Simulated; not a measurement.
# Calculations on Si$_{64}$Ti

## 1. Relaxation

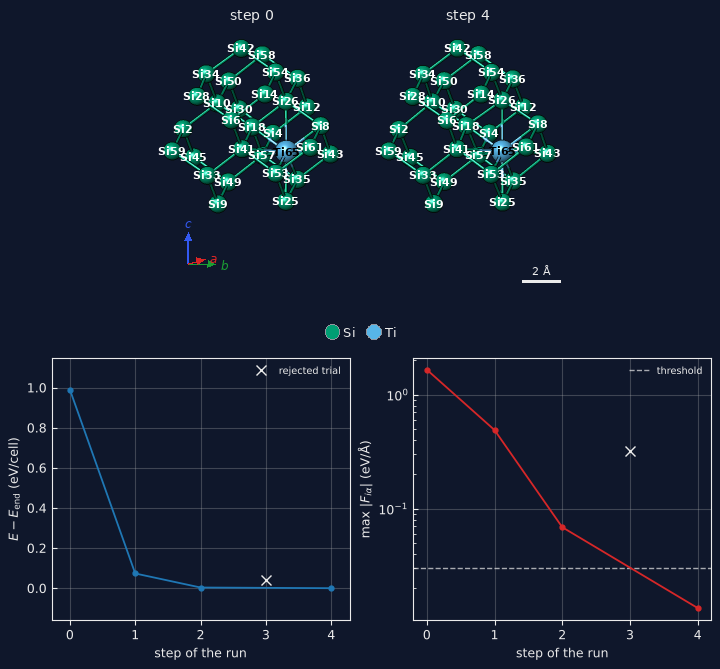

First and last geometry of a relaxation of a defect cell of composition Si64Ti (cell charge +1), with the history of the run. The picture is a ball-and-stick view of the atoms within 5.0 Å of the atom that moves most (axes of the cell of the calculation), seen from a free direction.

The calculation used DFT, PBEsol, PAW, plane waves. Settings: plane-wave cutoff 420 eV; k-point mesh 1 × 1 × 1; mesh shifted by (0.25, 0.25, 0.25); collinear spin; atoms relaxed in a fixed cell; force threshold 0.03 eV/Å; at most 80 steps.

**Did the run converge, and what did it change?**

It converged. After 3 accepted moves (4 points after the start) the energy has fallen by 0.990 eV per cell of the calculation. The largest force component goes from 1.7 to 0.013 eV/Å. The line search rejected the trial step at point 3 of the run, counted from 0. The atom that moves furthest is Si18 (0.14 Å along [−3 −2 2]). Largest moves by element: Si 0.14 Å, Ti 0.02 Å. The cell doesn't change. Some distances before and after: Si53–Ti65 2.341 → 2.472 Å, Si35–Si43 2.283 → 2.407 Å, Si18–Ti65 2.353 → 2.471 Å, Si8–Ti65 2.346 → 2.458 Å. Bond angles that change, for instance: Si18–Si57–Si35 108.9° → 113.6°, Si8–Si26–Si18 109.6° → 113.2°, Si36–Si26–Si54 107.7° → 111.3°. Cost: 5.3 s on 1 × NVIDIA GB200 with 8 threads of Arm Neoverse-V2, peak memory 1.9 GiB.

```json
{"step": "0", "E − E(0), meV/atom": "0.00", "largest force component, eV/Å": "1.6570", "note": ""}
{"step": "1", "E − E(0), meV/atom": "-14.11", "largest force component, eV/Å": "0.4899", "note": ""}
{"step": "2", "E − E(0), meV/atom": "-15.19", "largest force component, eV/Å": "0.0689", "note": ""}
{"step": "3", "E − E(0), meV/atom": "-14.62", "largest force component, eV/Å": "0.3195", "note": "rejected"}
{"step": "4", "E − E(0), meV/atom": "-15.24", "largest force component, eV/Å": "0.0135", "note": ""}
```

Limits of the set-up: the cell is charged, on a uniform background, and energies carry no finite-size correction.

## 2. Relaxation

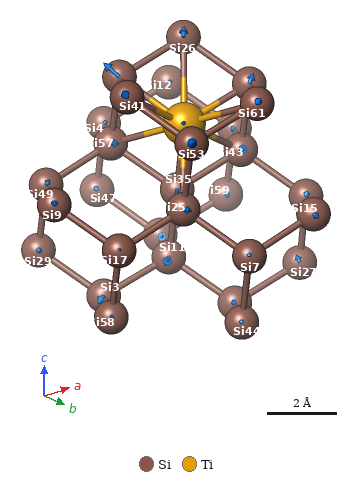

A relaxation of a defect cell of composition Si$_{64}$Ti (cell charge −1). The starting structure is drawn; blue arrows show the displacements, 5 times their true length.

A ball-and-stick model of the atoms within 5.0 Å of the atom that moves most (axes of the cell of the calculation), seen from a free direction.

Theory: DFT, PBEsol, PAW, plane waves. Settings: plane-wave cutoff 420 eV; k-point mesh 1 × 1 × 1; mesh shifted by (0.25, 0.25, 0.25); collinear spin; atoms relaxed in a fixed cell; force threshold 0.03 eV/Å; at most 80 steps.

> Atoms of which element are displaced furthest, and by how much?

Silicon: up to 0.14 Å, against 0.02 Å for titanium.

> What happened in the run?

The energy falls by 0.919 eV per cell of the calculation in 3 geometry steps. The largest force component goes from 1.6 to 0.028 eV/Å. The atom that moves furthest is a Si atom (0.14 Å along [−1 1 −1]). Largest moves by element: Si 0.14 Å, Ti 0.02 Å. The cell doesn't change. Near-neighbour distances that change, for instance: Si–Ti 2.363 → 2.502 Å, Si–Ti 2.341 → 2.462 Å, Si–Si 2.283 → 2.384 Å, Si–Si 2.307 → 2.397 Å. Bond angles that change, for instance: Si–Si–Si 108.9° → 115.7°, Si–Si–Si 110.4° → 115.6°, Si–Si–Si 110.6° → 106.0°. The run took 5.2 s on 1 × NVIDIA GB200 with 8 threads of Arm Neoverse-V2, peak memory 1.9 GiB.

Limits of the set-up: the cell is charged, on a uniform background, and energies carry no finite-size correction.

## 3. Defect

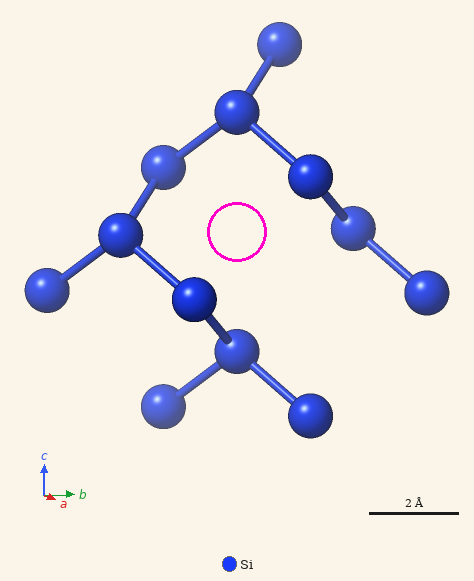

Perfect Si. A ball-and-stick model of the atoms within 4.6 Å of one point, in a slice 3.4 Å thick across the line of sight, seen slightly off an axis.

Computed with an electronic-structure code, DFT, PBEsol, PAW, plane waves. Settings: plane-wave cutoff 420 eV; k-point mesh 1 × 1 × 1; mesh shifted by (0.25, 0.25, 0.25); collinear spin. Fermi-Dirac smearing of 0.01 eV. A uniform background neutralises the charged cell. The axes drawn are those of the host's conventional cell.

An extra titanium atom is put between the host's atoms (an interstitial) at the ringed place, in charge state −1. The supercell has 64 sites, and the atoms are relaxed at the host's cell.

Predict the relaxed surroundings of the defect.

Answer. The Ti atom starts at a place that has, in the undisturbed host, about 10 Si at 2.35 to 2.72 Å around it and ends with 10 Si at 2.40 to 2.77 Å. Of the host's atoms, a silicon atom moves furthest from its site, by 0.15 Å. The cell's net moment is 1.00 μB.

The relaxed defect, seen from the same direction:

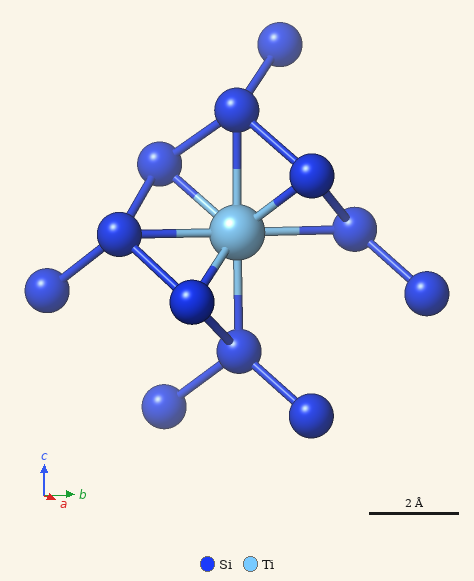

Limits of the set-up: the cell is charged, on a uniform background, and energies carry no finite-size correction.
